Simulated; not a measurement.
Run report: LuNi2Si2, single-point calculation (part 2 of 2)

Continued. System: LuNi2Si2 (10 atoms in the cell). Method: DFT PBE, scalar-relativistic, plane waves, PAW, spin-polarised; cutoff 420 eV, 10×10×5 k-mesh, Gaussian smearing of 0.05 eV, collinear spins. It belongs to a series of runs on one base structure; here: antiferromagnetic, doubled cell, propagation vector (0, 0, 1/2).

Geometry of the input (Å; fractional positions):
```
-1.9586  1.9586  4.7542
1.9586  -1.9586  4.7542
3.9172  3.9172  -9.5084
Lu 1.0000  1.0000  0.0000
Ni 0.7500  0.2500  0.2500
Ni 0.2500  0.7500  0.2500
Si 0.3751  0.3751  1.0000
Si 0.6249  0.6249  1.0000
Lu 1.0000  1.0000  0.5000
Ni 0.7500  0.2500  0.7500
Ni 0.2500  0.7500  0.7500
Si 0.3751  0.3751  0.5000
Si 0.6249  0.6249  0.5000
```

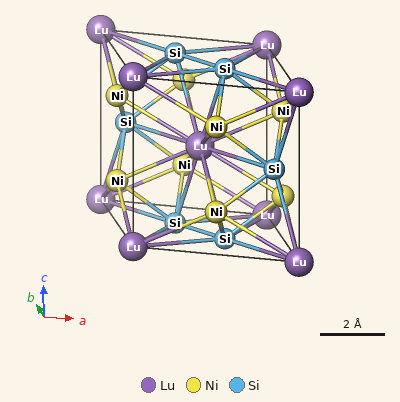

Figure 1. The input geometry (ball-and-stick view of the reduced cell, seen slightly off an axis).

**The program's output, continued**
```
SCF iter   1: F=—  HF=-55378.885416 eV  |F-HF|=—  |Δ(HF+E_count)|=         —  Δρ=9.00e-2 (↑9.00e-2 ↓9.00e-2)  dr2=3.27e1  dr2_m=1.08e0  M=-0.000 μB ∫|m|=1.785 μB  β_m=0.30  ethr=3.10e-3  ⟨swp⟩=6.2  Hψ=71138  notcnv=0  defer=172
Mixer restart at iter 1: flushing history
preconditioner: auto → Kerker (q_TF=auto, 2.703 Å⁻¹)  [metal: Δε(μ)=0.005 eV  Ē_g=10.183 eV  σ=0.050 eV  W_gap=0.06  n_scr=58 (ndim 8)  ℏωp=31.0 eV  f_vac=0.000  D(μ)=9.33/eV (n_scr^D=82)]
spin=Collinear: Kerker preconditioning applied to the charge; magnetization (m = ρ↑ − ρ↓) channel mixes plain (no charge-response kernel on spin).
SCF iter   2: F=—  HF=-55368.575996 eV  |F-HF|=—  |Δ(HF+E_count)|=    1.03e1  Δρ=4.45e-2 (↑4.45e-2 ↓4.45e-2)  dr2=1.44e0  dr2_m=1.88e0  M=0.004 μB ∫|m|=0.843 μB  β_m=0.28  ethr=3.10e-3  ⟨swp⟩=4.1  Hψ=37794  notcnv=0  defer=1608
SCF iter   3: F=—  HF=-55370.564937 eV  |F-HF|=—  |Δ(HF+E_count)|=    1.99e0  Δρ=3.46e-2 (↑3.46e-2 ↓3.46e-2)  dr2=4.38e-1  dr2_m=1.41e0  M=0.001 μB ∫|m|=0.669 μB  β_m=0.25  ethr=1.04e-3  ⟨swp⟩=3.0  Hψ=33523  notcnv=0  defer=1668
SCF iter   4: F=—  HF=-55372.892008 eV  |F-HF|=—  |Δ(HF+E_count)|=    2.33e0  Δρ=2.88e-2 (↑2.88e-2 ↓2.88e-2)  dr2=1.06e0  dr2_m=7.57e-1  M=0.001 μB ∫|m|=0.341 μB  β_m=0.56  ethr=3.17e-4  ⟨swp⟩=3.2  Hψ=26706  notcnv=0  defer=1669
SCF iter   5: F=—  HF=-55375.247339 eV  |F-HF|=—  |Δ(HF+E_count)|=    2.36e0  Δρ=5.87e-3 (↑5.63e-3 ↓5.87e-3)  dr2=1.03e-1  dr2_m=1.25e-2  M=-0.001 μB ∫|m|=0.033 μB  β_m=0.53  ethr=3.17e-4  ⟨swp⟩=4.1  Hψ=41405  notcnv=0  defer=1678
SCF iter   6: F=—  HF=-55375.210607 eV  |F-HF|=—  |Δ(HF+E_count)|=   3.67e-2  Δρ=3.32e-3 (↑3.32e-3 ↓3.29e-3)  dr2=4.48e-2  dr2_m=1.62e-3  M=-0.001 μB ∫|m|=0.014 μB  β_m=0.76  ethr=7.45e-5  ⟨swp⟩=3.1  Hψ=35743  notcnv=0  defer=1715
SCF iter   7: F=—  HF=-55375.196705 eV  |F-HF|=—  |Δ(HF+E_count)|=   1.39e-2  Δρ=9.75e-4 (↑9.75e-4 ↓8.38e-4)  dr2=4.98e-3  dr2_m=1.28e-4  M=-0.000 μB ∫|m|=0.005 μB  β_m=0.88  ethr=3.25e-5  ⟨swp⟩=2.4  Hψ=26203  notcnv=0  defer=1720
SCF iter   8: F=—  HF=-55375.197030 eV  |F-HF|=—  |Δ(HF+E_count)|=   3.25e-4  Δρ=1.13e-3 (↑8.74e-4 ↓1.13e-3)  dr2=3.83e-3  dr2_m=2.32e-5  M=-0.000 μB ∫|m|=0.002 μB  β_m=0.71  ethr=3.61e-6  ⟨swp⟩=2.1  Hψ=29749  notcnv=0  defer=1720
SCF iter   9: F=—  HF=-55375.196570 eV  |F-HF|=—  |Δ(HF+E_count)|=   4.60e-4  Δρ=5.10e-4 (↑5.10e-4 ↓3.30e-4)  dr2=6.66e-4  dr2_m=1.40e-5  M=-0.000 μB ∫|m|=0.001 μB  β_m=0.70  ethr=2.78e-6  ⟨swp⟩=2.0  Hψ=28345  notcnv=0  defer=1720
SCF iter  10: F=—  HF=-55375.196616 eV  |F-HF|=—  |Δ(HF+E_count)|=   4.65e-5  Δρ=8.77e-5 (↑7.50e-5 ↓8.77e-5)  dr2=2.71e-5  dr2_m=1.77e-7  M=-0.000 μB ∫|m|=0.000 μB  β_m=0.85  ethr=4.83e-7  ⟨swp⟩=2.0  Hψ=28450  notcnv=0  defer=1720
SCF iter  11: F=—  HF=-55375.196619 eV  |F-HF|=—  |Δ(HF+E_count)|=   2.09e-6  Δρ=3.89e-5 (↑3.62e-5 ↓3.89e-5)  dr2=6.88e-6  dr2_m=2.17e-8  M=-0.000 μB ∫|m|=0.000 μB  β_m=0.92  ethr=1.96e-8  ⟨swp⟩=2.0  Hψ=28096  notcnv=0  defer=1720
SCF iter  12: F=—  HF=-55375.196618 eV  |F-HF|=—  |Δ(HF+E_count)|=   6.92e-8  Δρ=2.75e-5 (↑2.75e-5 ↓2.62e-5)  dr2=2.30e-6  dr2_m=1.13e-8  M=-0.000 μB ∫|m|=0.000 μB  β_m=0.85  ethr=4.99e-9  ⟨swp⟩=2.1  Hψ=26981  notcnv=0  defer=1720
SCF iter  13: F=—  HF=-55375.196618 eV  |F-HF|=—  |Δ(HF+E_count)|=   3.67e-8  Δρ=1.49e-5 (↑1.49e-5 ↓1.43e-5)  dr2=7.43e-7  dr2_m=1.86e-9  M=-0.000 μB ∫|m|=0.000 μB  β_m=0.92  ethr=1.67e-9  ⟨swp⟩=2.2  Hψ=26582  notcnv=0  defer=1720
SCF iter  14: F=—  HF=-55375.196618 eV  |F-HF|=—  |Δ(HF+E_count)|=   5.84e-8  Δρ=3.87e-6 (↑3.87e-6 ↓3.54e-6)  dr2=4.95e-8  dr2_m=6.06e-11  M=-0.000 μB ∫|m|=0.000 μB  β_m=0.96  ethr=5.39e-10  ⟨swp⟩=2.0  Hψ=23897  notcnv=0  defer=1720
SCF iter  15: F=-55375.196618 eV  HF=-55375.196618 eV  |F-HF|=1.85e-8  |Δ(HF+E_count)|=   6.26e-9  Δρ=1.91e-6 (↑1.87e-6 ↓1.91e-6)  dr2=1.94e-8  dr2_m=5.42e-12  M=-0.000 μB ∫|m|=0.000 μB  ethr=3.59e-11  ⟨swp⟩=16.9  Hψ=162581  notcnv=0
SCF 1 converged in 15 iterations: F = -55375.196618 eV  dr2 = 1.94e-8
  greatest PAW one-centre occupation: 1.000 electrons in one spin orbital (limit 2), on the Ni atom at site 7 (counted from 0), in its partial waves of l = 1
WARN: the starting moments were not kept: the SCF closed with an absolute magnetisation of 9.3e-6 μB, where they sum to 3.2 μB in size (4 sites). That is at most 0.1 of that sum. Measured as dr2_m measures the in/out step, that magnetisation stands 3.5e-11 eV from none, at or under the dr2_threshold of 1.0e-7 eV: it is no larger than a step whose dr2_m would equal this threshold. The system may hold no moment; this SCF shows only that its start led to no more than that. To try another start: raise the starting moments (crystal.atoms[].spin, magnetization.per_species, magnetization.initial_magnetization, or on a non-collinear deck that types none of these the spinor_matrix: blocks that start its atoms; where the total moment is fixed, keep their sum and leave initial_magnetization as it is; typed ones take the place of any that the run laid by itself, positive ones on a crystal's lanthanoids without a Hubbard term where scf.initial_density.shell_occupations: [] is typed) or, if the notice of its spin-set hold's release reads "site moments contracting" or "site moments show no strong build", lengthen the hold (scf.mixing.spin_hold: { on: { confirm: 4 } }). Each may lead to a state that holds a moment. A second SCF, from the converged charge density, with the starting moments and any scf.initial_density.shell_occupations laid on it anew, would have followed, and was not run: the deck does not ask for one (magnetization.retry_lost_moments is false, the default). To let it run, set magnetization.retry_lost_moments: true and run the deck again, where that key's refused combinations let it; where memory then withholds it, that run's warning says so.
SCF converged after 15 iterations
Magnetization: -0.0000 μB (69.0000 up, 69.0000 down)
Absolute magnetization: 0.0000 μB (∫|ρ↑−ρ↓|, with the PAW one-centre terms)
Spin contamination: 0.0000 ħ² per cell (⟨S²⟩ above its minimum at these occupations)
Per-site moments (μB) at R_I (Å): [(-2.834695902956259e-7, 1.2431712434235076), (-1.444998261969304e-6, 0.9452272825975809), (-1.444998261972945e-6, 0.9452272825975809), (-1.2609568126979423e-7, 0.9452272825975809), (-1.260956812243372e-7, 0.945227282597581), (-2.834695902091198e-7, 1.2431712434235076), (-1.9371769586940223e-6, 0.9452272825975809), (-1.937176958645462e-6, 0.9452272825975809), (-1.2609568126755688e-7, 0.9452272825975809), (-1.260956812235292e-7, 0.945227282597581)]
Free energy (F): -55375.196618 eV
Harris-Foulkes:  -55375.196618 eV  (|F-HF|=1.85e-8)
Internal energy: -55375.184429 eV  (E = F + TS)
E sigma→0 (E₀):  -55375.190524 eV
Entropy (-TS):   -0.012189 eV (-1.219 meV/atom)
Fermi energy:    14.976845 eV
--- Per-component energies (eV) ---
  E_band       = -1167.381084
  E_kinetic    = 2149.900604
  E_local      = -30776.135886  (includes V_loc(G=0)·N_el)
  E_nonlocal   = 3792.246280
  E_hartree    = 13115.771442
  E_xc         = -1007.068488
  E_vxc        = -1155.467981  (∫ρ·V_xc dr)
  E_paw        = -23319.830382  (= ΣΔE_a)
  E_vpaw       = -1409.468628  (= ΣTr[D̂ρ^β])
  E_aug_tail   = 0.002311  (compensation charges beyond the density's cutoff)
  E_ewald      = -19330.070311
  E_smearing   = -0.012189  (= −TS)
  E_closure    = -0.000000  (closes the sum)
  Σ components = -55375.196618   (vs F -55375.196618, Δ=0.00e0)
--- Forces (eV/Å), atoms counted from 1 ---
  atom   1  Lu     0.00001939     0.00001939    -0.00000000
  atom   2  Ni     0.00000000     0.00000000    -0.00000000
  atom   3  Ni    -0.00000000    -0.00000000     0.00000000
  atom   4  Si     0.00000844     0.00000844     0.00348141
  atom   5  Si     0.00000844     0.00000844    -0.00348141
  atom   6  Lu    -0.00001939    -0.00001939     0.00000000
  atom   7  Ni     0.00000000     0.00000000    -0.00000000
  atom   8  Ni    -0.00000000    -0.00000000     0.00000000
  atom   9  Si    -0.00000844    -0.00000844     0.00348141
  atom  10  Si    -0.00000844    -0.00000844    -0.00348141
  max |Σ_I F_I| component: 6.94e-18 eV/Å
--- Stress (GPa, compression-positive) ---
        0.027032      -0.000004      -0.000000
       -0.000004       0.027032      -0.000000
       -0.000000      -0.000000       0.003377
  P = ⅓ Tr σ = 0.0191 GPa (0.191 kbar)
--- Band table (eV; the first three rows and the last of 186) ---
  k-point 0 ↑: bands = ["-88.3594", "-88.3569", "-88.3569", "-88.3544", "-48.7791", "-48.7791", "-48.7755", "-48.7755", "-48.7702", "-48.7669", "-48.7668", "-48.7638", "-48.7428", "-48.7427", "-48.7398", "-48.7398", "-40.8524", "-40.8490", "-11.6065", "-11.6042", "-11.5564", "-11.5402", "-11.5296", "-11.5296", "3.6281", "5.8266", "8.2116", "8.3269", "9.1358", "9.4828", "9.6388", "10.3152", "10.3152", "10.3270", "10.3507", "10.3508", "10.3508", "10.3528", "10.3598", "10.3602", "10.3603", "10.3730", "10.3786", "10.4026", "10.4188", "11.3397", "11.5461", "11.5461", "11.7936", "11.8643", "12.1036", "12.2010", "12.4014", "12.4462", "12.4536", "12.6389", "12.7086", "12.7086", "13.1932", "13.2659", "13.3073", "13.3383", "13.3468", "13.5597", "13.6228", "13.7736", "13.7736", "14.1749", "14.4721", "14.5385", "14.5974", "16.7584", "16.7584", "18.2681", "18.3148", "18.4617", "18.7917", "19.0160", "19.0408", "19.7225", "19.7330", "20.0113", "20.3922", "20.8957", "21.0425"]
  k-point 1 ↑: bands = ["-88.3592", "-88.3571", "-88.3567", "-88.3547", "-48.7788", "-48.7759", "-48.7756", "-48.7721", "-48.7698", "-48.7672", "-48.7666", "-48.7641", "-48.7462", "-48.7432", "-48.7425", "-48.7401", "-40.8521", "-40.8493", "-11.6005", "-11.5971", "-11.5547", "-11.5416", "-11.5383", "-11.5368", "3.8218", "5.6372", "8.1981", "8.2910", "9.2875", "9.2957", "9.8303", "10.3050", "10.3231", "10.3263", "10.3458", "10.3515", "10.3520", "10.3538", "10.3540", "10.3566", "10.3586", "10.3737", "10.3798", "10.3964", "10.4084", "11.2607", "11.4790", "11.5548", "11.7554", "11.9556", "11.9723", "12.1415", "12.2982", "12.3033", "12.5987", "12.7035", "12.7567", "12.9228", "13.1319", "13.1321", "13.3225", "13.3413", "13.4710", "13.4781", "13.5370", "13.5467", "13.7147", "14.3470", "14.4371", "14.5999", "14.6574", "15.7717", "17.2953", "17.7715", "18.6176", "18.6557", "19.2762", "19.2828", "19.5285", "19.8730", "19.9743", "20.2669", "20.4262", "21.0369", "21.2017"]
  k-point 2 ↑: bands = ["-88.3585", "-88.3578", "-88.3560", "-88.3553", "-48.7779", "-48.7768", "-48.7690", "-48.7680", "-48.7665", "-48.7658", "-48.7648", "-48.7632", "-48.7553", "-48.7522", "-48.7417", "-48.7408", "-40.8512", "-40.8502", "-11.5834", "-11.5785", "-11.5597", "-11.5555", "-11.5505", "-11.5455", "4.3555", "5.0652", "8.1878", "8.2230", "9.3588", "9.5446", "10.2539", "10.2900", "10.3211", "10.3266", "10.3399", "10.3407", "10.3407", "10.3529", "10.3531", "10.3535", "10.3857", "10.3912", "10.3921", "10.3961", "10.5325", "10.8045", "11.0130", "11.3468", "11.5911", "11.6675", "12.0817", "12.1235", "12.1435", "12.2178", "12.8715", "12.9063", "13.0529", "13.1465", "13.1691", "13.2128", "13.2150", "13.2882", "13.2958", "13.2967", "13.4110", "13.5365", "13.7934", "14.0512", "14.5722", "14.6005", "14.8542", "15.0073", "18.1757", "18.4824", "18.8279", "19.0302", "19.2404", "19.3123", "19.6789", "19.8105", "19.8568", "20.3838", "20.4710", "20.7998", "21.0069"]
  k-point 92 ↓: bands = ["-88.3586", "-88.3578", "-88.3561", "-88.3553", "-48.7779", "-48.7768", "-48.7690", "-48.7680", "-48.7665", "-48.7658", "-48.7648", "-48.7632", "-48.7553", "-48.7522", "-48.7417", "-48.7408", "-40.8511", "-40.8501", "-11.5818", "-11.5800", "-11.5588", "-11.5563", "-11.5559", "-11.5483", "5.5610", "5.8211", "5.9305", "6.6578", "10.0784", "10.1620", "10.2651", "10.2727", "10.3171", "10.3201", "10.3355", "10.3407", "10.3442", "10.3483", "10.3495", "10.3517", "10.3541", "10.3623", "10.4141", "10.4258", "10.5017", "10.8839", "11.0933", "11.3751", "11.6329", "11.7906", "11.7948", "12.0775", "12.0819", "12.2205", "12.4313", "12.4668", "12.5299", "12.6133", "12.8034", "12.8850", "13.1016", "13.2911", "13.2985", "13.3341", "14.3980", "14.4738", "14.4779", "15.0653", "15.4556", "15.8759", "16.1454", "16.9693", "17.3848", "17.5488", "17.8970", "17.9614", "17.9878", "18.3759", "19.1089", "19.4674", "19.6394", "20.0195", "20.6044", "20.7957", "21.4307"]
--- Löwdin populations: 10 sites ---
  site symbol       q [e]    m [muB]
     0     Lu     24.8375    -0.0000
     1     Ni     17.4843    -0.0000
     2     Ni     17.4843    -0.0000
     3     Si      4.3317    -0.0000
     4     Si      4.3317    -0.0000
     5     Lu     24.8375    -0.0000
     6     Ni     17.4842    -0.0000
     7     Ni     17.4842    -0.0000
     8     Si      4.3317    -0.0000
     9     Si      4.3317    -0.0000
  spilling = 0.007688 (of n_electrons = 138.000000)
```

**File populations.tsv**
```
# site	symbol	l	j	q_up	q_dn
# orbitals = lowdin
# n_electrons = 138.000000
# spilling = 0.007688
# projection_atom_Lu: [Kr 4d10] 4f14 5s2 5p6 5d1 6s2
0	Lu	0_5S	-	0.992503	0.992503
0	Lu	0_6S	-	0.248233	0.248233
0	Lu	1_5P	-	2.995464	2.995464
0	Lu	2_5D	-	1.188503	1.188504
0	Lu	3_4F	-	6.994043	6.994043
1	Ni	0_3S	-	0.993061	0.993061
1	Ni	0_4S	-	0.280124	0.280124
1	Ni	1_3P	-	2.996724	2.996724
1	Ni	2_3D	-	4.472231	4.472232
2	Ni	0_3S	-	0.993061	0.993061
2	Ni	0_4S	-	0.280124	0.280124
2	Ni	1_3P	-	2.996724	2.996724
2	Ni	2_3D	-	4.472231	4.472232
3	Si	0_3S	-	0.624427	0.624427
3	Si	1_3P	-	1.541443	1.541443
4	Si	0_3S	-	0.624427	0.624427
4	Si	1_3P	-	1.541443	1.541443
5	Lu	0_5S	-	0.992503	0.992503
5	Lu	0_6S	-	0.248233	0.248233
5	Lu	1_5P	-	2.995464	2.995464
5	Lu	2_5D	-	1.188503	1.188504
5	Lu	3_4F	-	6.994043	6.994043
6	Ni	0_3S	-	0.993061	0.993061
6	Ni	0_4S	-	0.280123	0.280124
6	Ni	1_3P	-	2.996724	2.996724
6	Ni	2_3D	-	4.472215	4.472217
7	Ni	0_3S	-	0.993061	0.993061
7	Ni	0_4S	-	0.280123	0.280124
7	Ni	1_3P	-	2.996724	2.996724
7	Ni	2_3D	-	4.472215	4.472217
8	Si	0_3S	-	0.624427	0.624427
8	Si	1_3P	-	1.541443	1.541443
9	Si	0_3S	-	0.624427	0.624427
9	Si	1_3P	-	1.541443	1.541443
```

**Summary**

- outcome: converged
- space group (tolerance 0.01 Å): I4/mmm (139)
- electrons treated: 138
- free energy: −55375.1966 eV
- Fermi energy: 14.977 eV
- gap on the k-point mesh: none (metallic)
- net moment of the cell: 0.00 μB
- integrated absolute moment: 0.00 μB
- pressure: 0.02 GPa
- largest force (length of the vector): 0.003 eV/Å
- hardware: 4 threads of Arm Neoverse V1, 24 GiB of memory available, shared host
- wall time: 4.7 min (CPU time 18 min)
- peak memory: 2.5 GiB

**Remarks**

The program warns: starting moments were lost or changed.
